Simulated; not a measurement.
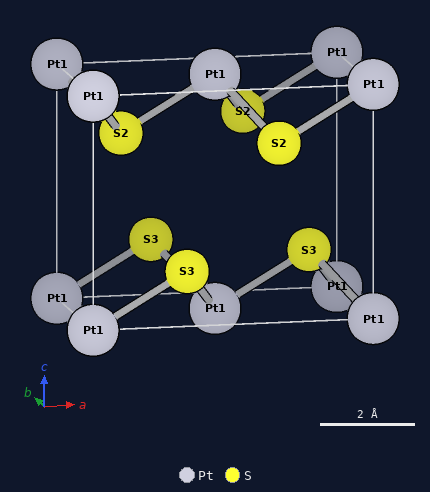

The structure (ball-and-stick view of the cell 2 times as large as that of the calculation, set on its symmetry axes, seen slightly off an axis; atoms are numbered from 1 in the order of the input). Near neighbours in the crystal (not all of them lie inside the picture): Pt has 6 S at 2.39 to 2.41 Å; S has 3 Pt at 2.39 to 2.41 Å.

# What a change does: band-structure calculation on PtS2

System: PtS2 (C2/m, 3 atoms in the cell).
Method of run 1: DFT, PBE, plane waves, PAW, no spin polarisation.

The structure was built on a prototype by a generator. The geometry comes from this level: r2scan-rvv10 (a point of a series of strains). Text and figures count atoms from 1; the logs count them from 0 in places.

**The input, run 1**
```yaml
crystal:
  lattice:
    - [3.6592208254, 0.0, 0.0]
    - [-1.8296104127, 3.0766778572, 0.0]
    - [0.0, 0.0, 5.1227110621]
  atoms:
    - { symbol: Pt, position: [0.0, 0.0, 0.0] }
    - { symbol: S, position: [0.3358189819, 0.6716379639, 0.2344234407] }
    - { symbol: S, position: [0.6641810181, 0.3283620361, 0.7655765593] }
kpoints:
  mp_grid: { grid: [12, 12, 6] }
  band_path:
    path:
      - [0.0, 0.0, 0.0]
      - [0.5, 0.0, 0.0]
      - [0.3333333333, 0.3333333333, 0.0]
      - [0.0, 0.0, 0.5]
      - [0.5, 0.0, 0.5]
      - [0.3333333333, 0.3333333333, 0.5]
      - [0.0, 0.1666666667, 0.1666666667]
      - [0.0, 0.25, 0.3333333333]
    npoints: 1
hamiltonian:
  xc: pbe
scf:
  occupations: { method: fermi_dirac, width: 0.02 }
  n_extra_bands: 4
output:
  forces: true
  stress: true
  eigenvalues: true
```

Command:
```bash
dft run input.yaml --threads 2 --pin off --max-ram 2211MiB --backend cpu --events-out ev --progress --plain --runs-dir out
```

Hardware: 2 threads of an x86-64 CPU, shared host.

**Output, shortened to warnings, some set-up lines, iterations and results (run 1)**
```
Basis set: ecut = 420 eV, 1117 PW (Γ), exchange–correlation on 50×48×72 points (8 copies of the dense FFT grid, shifted against one another)
Symmetry: 4 space group operations
k-points: 242 of 864
Initial density: superposition of atomic densities (neutral atoms: chi_scale 0, normalization atom), corrected by the library's trained network
[...]
SCF iter   1: F=—  HF=-14328.199320 eV  |F-HF|=—  |Δ(HF+E_count)|=         —  Δρ=2.84e-3  dr2=3.40e-3  ethr=1.77e-3  ⟨swp⟩=6.0  Hψ=23827  notcnv=0
SCF iter   2: F=—  HF=-14328.199935 eV  |F-HF|=—  |Δ(HF+E_count)|=   6.14e-4  Δρ=1.49e-3  dr2=1.28e-3  ethr=1.13e-5  ⟨swp⟩=2.0  Hψ=10111  notcnv=0
SCF iter   3: F=—  HF=-14328.200134 eV  |F-HF|=—  |Δ(HF+E_count)|=   1.99e-4  Δρ=5.54e-4  dr2=2.28e-4  ethr=4.27e-6  ⟨swp⟩=2.0  Hψ=7741  notcnv=0
SCF iter   4: F=—  HF=-14328.200105 eV  |F-HF|=—  |Δ(HF+E_count)|=   2.86e-5  Δρ=1.76e-4  dr2=1.44e-5  ethr=7.61e-7  ⟨swp⟩=2.9  Hψ=6922  notcnv=0
SCF iter   5: F=—  HF=-14328.200024 eV  |F-HF|=—  |Δ(HF+E_count)|=   8.11e-5  Δρ=5.09e-5  dr2=2.93e-6  ethr=4.80e-8  ⟨swp⟩=2.0  Hψ=6883  notcnv=0
SCF iter   6: F=—  HF=-14328.200025 eV  |F-HF|=—  |Δ(HF+E_count)|=   9.28e-7  Δρ=2.31e-5  dr2=4.09e-7  ethr=9.77e-9  ⟨swp⟩=2.0  Hψ=6754  notcnv=0
SCF iter   7: F=-14328.200025 eV  HF=-14328.200025 eV  |F-HF|=1.08e-8  |Δ(HF+E_count)|=   1.61e-7  Δρ=3.08e-6  dr2=4.82e-9  ethr=3.33e-10  ⟨swp⟩=6.0  Hψ=21125  notcnv=0
SCF 1 converged in 7 iterations: F = -14328.200025 eV  dr2 = 4.82e-9
NSCF: frozen V_eff on 8 k-points
SCF converged after 7 iterations
Free energy (F): -14328.200025 eV
Harris-Foulkes:  -14328.200025 eV  (|F-HF|=1.08e-8)
Internal energy: -14328.200025 eV  (E = F + TS)
E sigma→0 (E₀):  -14328.200025 eV
Fermi energy:    10.458569 eV
--- Per-component energies (eV) ---
  E_band       = -338.431219
  E_kinetic    = 849.049714
  E_local      = -3152.797020  (includes V_loc(G=0)·N_el)
  E_nonlocal   = 255.238280
  E_hartree    = 1242.400081
  E_xc         = -455.540941
  E_vxc        = -477.149098  (∫ρ·V_xc dr)
  E_paw        = -10653.796120  (= ΣΔE_a)
  E_vpaw       = -297.571142  (= ΣTr[D̂ρ^β])
  E_aug_tail   = 0.000190  (compensation charges beyond the density's cutoff)
  E_ewald      = -2412.754207
  E_smearing   = -0.000000  (= −TS)
  E_closure    = 0.000000  (closes the sum)
  Σ components = -14328.200025   (vs F -14328.200025, Δ=0.00e0)
--- Forces (eV/Å), atoms counted from 1 ---
  atom   1  Pt     0.00000000     0.00000000     0.00000000
  atom   2  S     -0.00000000     0.00995124     0.03872533
  atom   3  S      0.00000000    -0.00995124    -0.03872533
  max |Σ_I F_I| component: 3.16e-30 eV/Å
--- Stress (GPa, compression-positive) ---
       -1.750676      -0.000000      -0.000000
       -0.000000       2.275075       0.364127
       -0.000000       0.364127       1.825035
  P = ⅓ Tr σ = 0.7831 GPa (7.831 kbar)
```

For run 2 the input was changed thus:
```diff
-  xc: pbe
+  xc: r2scan
-  occupations: { method: fermi_dirac, width: 0.02 }
+  occupations: { method: fixed }
```

How does run 2 compare with run 1?

The total energies belong to different methods, so their difference says nothing on which is more stable or more accurate. The gap on the mesh goes from 0.59 to 0.74 eV. The pressure goes from 0.78 to −1.57 GPa. The functional changes from PBE to r2SCAN. The SCF takes 6 iterations against 7. The default cutoff goes from 420 to 500 eV with the change. The plane waves at Γ go from 1117 to 1487.

**Output, shortened to warnings, some set-up lines, iterations and results (run 2)**
```
Basis set: ecut = 500 eV, 1487 PW (Γ), exchange–correlation on 108×108×160 points (64 copies of the dense FFT grid, shifted against one another)
Symmetry: 4 space group operations
k-points: 242 of 864
Initial density: superposition of atomic densities (neutral atoms: chi_scale 0, normalization atom), corrected by the library's trained network
[...]
SCF iter   1: F=—  HF=-14349.698122 eV  |F-HF|=—  |Δ(HF+E_count)|=         —  Δρ=8.54e-3  dr2=4.02e-2  dr2_τ=8.13e-2  ethr=1.77e-3  ⟨swp⟩=5.0  Hψ=20414  notcnv=0  defer=484
SCF iter   2: F=—  HF=-14349.729555 eV  |F-HF|=—  |Δ(HF+E_count)|=   3.14e-2  Δρ=5.03e-3  dr2=5.62e-3  dr2_τ=2.51e-3  ethr=1.34e-4  ⟨swp⟩=2.3  Hψ=9319  notcnv=0  defer=484
SCF iter   3: F=—  HF=-14349.730225 eV  |F-HF|=—  |Δ(HF+E_count)|=   6.70e-4  Δρ=2.80e-3  dr2=1.47e-3  dr2_τ=1.00e-4  ethr=1.87e-5  ⟨swp⟩=2.0  Hψ=5117  notcnv=0  defer=484
SCF iter   4: F=—  HF=-14349.730673 eV  |F-HF|=—  |Δ(HF+E_count)|=   4.48e-4  Δρ=2.60e-4  dr2=2.59e-5  dr2_τ=2.30e-6  ethr=4.90e-6  ⟨swp⟩=3.0  Hψ=7739  notcnv=0  defer=484
SCF iter   5: F=—  HF=-14349.730682 eV  |F-HF|=—  |Δ(HF+E_count)|=   9.40e-6  Δρ=6.23e-5  dr2=2.60e-6  dr2_τ=2.49e-7  ethr=8.64e-8  ⟨swp⟩=2.5  Hψ=7891  notcnv=0  defer=14
SCF iter   6: F=-14349.730683 eV  HF=-14349.730683 eV  |F-HF|=5.83e-8  |Δ(HF+E_count)|=   9.04e-7  Δρ=1.22e-5  dr2=8.76e-8  dr2_τ=5.36e-9  ethr=3.33e-10  ⟨swp⟩=5.7  Hψ=26270  …
SCF 1 converged in 6 iterations: F = -14349.730683 eV  dr2 = 8.76e-8
NSCF: frozen V_eff on 8 k-points
SCF converged after 6 iterations
Free energy (F): -14349.730683 eV
Harris-Foulkes:  -14349.730683 eV  (|F-HF|=5.83e-8)
Internal energy: -14349.730683 eV  (E = F + TS)
E sigma→0 (E₀):  -14349.730683 eV
Fermi energy:    9.949003 eV
--- Per-component energies (eV) ---
  E_band       = -363.836302
  E_kinetic    = 848.003954
  E_local      = -3154.515743  (includes V_loc(G=0)·N_el)
  E_nonlocal   = 256.698598
  E_hartree    = 1243.905932
  E_xc         = -432.815863
  E_vxc        = -525.626888  (∫ρ·V_xc dr)
  E_paw        = -10697.802481  (= ΣΔE_a)
  E_vpaw       = -306.650349  (= ΣTr[D̂ρ^β])
  E_aug_tail   = 0.000155  (compensation charges beyond the density's cutoff)
  E_vtau       = 30.442649  (kinetic-family band-sum trace: ∫τ·v_τ [+ j·A + Jᵃ·Aᵃ] dr)
  E_ewald      = -2412.754207
  E_core_change = -0.451028  (= ΣΔE_core)
  E_smearing   = -0.000000  (= −TS)
  E_closure    = 0.000000  (closes the sum)
  Σ components = -14349.730683   (vs F -14349.730683, Δ=0.00e0)
--- Forces (eV/Å), atoms counted from 1 ---
  atom   1  Pt     0.00000000     0.00000000     0.00000000
  atom   2  S     -0.00000000    -0.00416116    -0.04186477
  atom   3  S      0.00000000     0.00416116     0.04186477
  max |Σ_I F_I| component: 5.13e-30 eV/Å
--- Stress (GPa, compression-positive) ---
       -4.829849      -0.000000      -0.000000
       -0.000000      -0.521168       0.345836
       -0.000000       0.345837       0.629553
  P = ⅓ Tr σ = -1.5738 GPa (-15.738 kbar)
```

**The two runs side by side**

```csv
quantity,run 1,run 2
outcome,converged,converged
free energy per atom (eV),−4776.0667,−4783.2436
gap on the mesh (eV),0.59,0.74
pressure (GPa),0.78,−1.57
largest force (eV/Å),0.040,0.042
SCF iterations,7,6
irreducible k-points,242,242
plane waves at Γ,1117,1487
wall time (shared host),11 s,19 s
```

For both runs: Spin–orbit coupling is left out, which matters for Pt.
